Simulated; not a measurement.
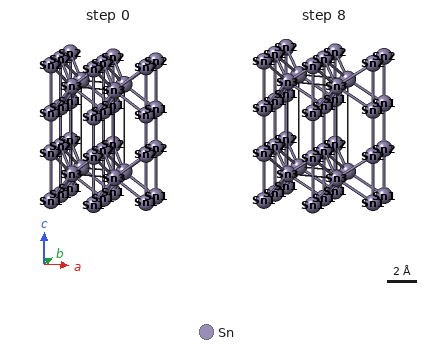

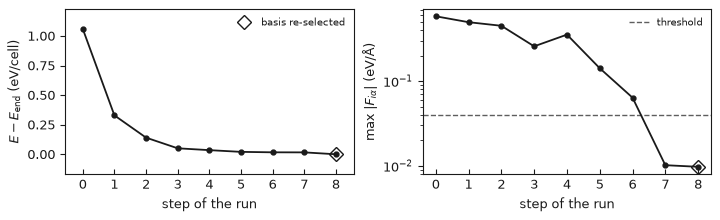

First and last geometry of a relaxation of a crystal of Sn (a generated structure, set up in P-6m2) (coarse preliminary run), with the history of the run. Style: ball-and-stick. Shown: the cell of the calculation, slightly off an axis.

Level of theory: DFT PBE, scalar-relativistic, plane waves, PAW. Settings: plane-wave cutoff 420 eV; k-point mesh 6 × 6 × 4; occupations gaussian; smearing width 0.1 eV; no spin polarisation; cell and atoms relaxed; force threshold 0.04 eV/Å; at most 70 steps.

> What do the curves and the structures tell?

It converged. Over 7 accepted moves (8 points after the start) the energy falls by 1.060 eV per cell of the calculation. The largest force component goes from 0.58 to 0.0098 eV/Å. The pressure goes from 16.88 to 0.22 GPa. The SCF was repeated once at an unchanged geometry on a basis and grid sized afresh for the cell, which shifted the energy by 15.9 meV per cell of the calculation at most. The largest moves relative to the cell, 0.13 Å, are those of Sn1 and Sn2. Sn1 goes along +c. The volume changes by +38.6 %, with a = b 3.860 → 4.423 Å (+14.6 %), c 6.085 → 6.420 Å (+5.5 %). Among the contacts that change: Sn1–Sn2 2.738 → 3.153 Å, Sn1–Sn3 2.787 → 3.032 Å, Sn1–Sn2 (another image) 3.347 → 3.267 Å. Among the angles between lasting bonds that change: Sn1–Sn3–Sn2 73.8° → 65.2°, Sn3–Sn2–Sn3 87.7° → 93.7°, Sn1–Sn2–Sn3 126.9° → 122.6°. The space group stays P-6m2 (No. 187). The run took 44 s on 1 thread of Arm Neoverse V1, with other jobs on the host, peak memory 0.34 GiB.

```
step  E − E(0), meV/atom  largest force component, eV/Å  pressure, GPa  volume, Å³/atom                      note
   0                0.00                         0.5839          16.88           26.173                          
   1             -243.77                         0.4971           5.54           29.836                          
   2             -306.50                         0.4509           1.81           32.235                          
   3             -336.56                         0.2579           1.06           34.338                          
   4             -341.75                         0.3546           0.21           36.406                          
   5             -346.60                         0.1422           0.27           35.748                          
   6             -347.88                         0.0639          -0.14           36.317                          
   7             -348.04                         0.0102          -0.03           36.264                          
   8             -353.35                         0.0098           0.22           36.264  same geometry, new basis
```
